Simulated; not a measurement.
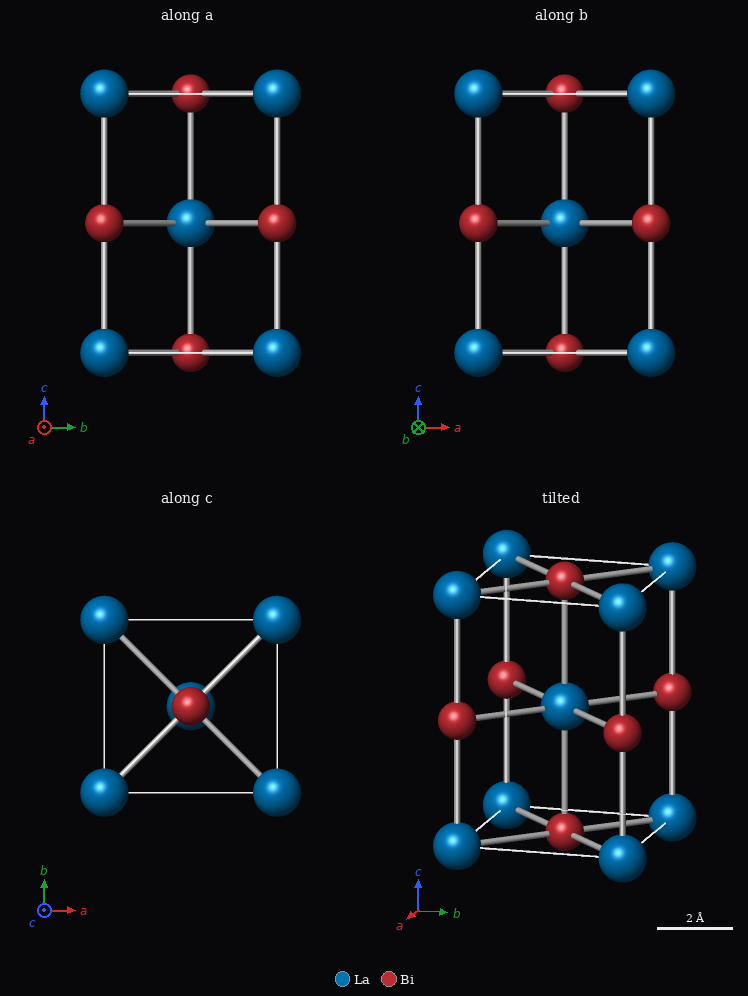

Shown here is a ball-and-stick view of the crystal, taken along the a axis, along the b axis, along the c axis and slightly off an axis. One conventional unit cell is framed, with atoms on its boundary repeated.

Lattice parameters: a = 4.618 Å, b = 4.618 Å, c = 6.926 Å, α = 90.00°, β = 90.00°, γ = 90.00°.

Write down what is shown as a table of Wyckoff sites.

Space group I4/mmm (No. 139).
| atom | site | x | y | z |
| --- | --- | --- | --- | --- |
| La | 2a | 0.0000 | 0.0000 | 0.0000 |
| Bi | 2b | 0.5000 | 0.5000 | 0.0000 |

It goes back to a structure type filled with these elements by a generator (whether the compound takes this form wasn't checked). The cell was then strained or its atoms displaced on purpose. It went into a calculation with the program.

Time and hardware: the run behind this (2 atoms in its input) needed 56 s on one thread (processor not recorded). The program was a development build.
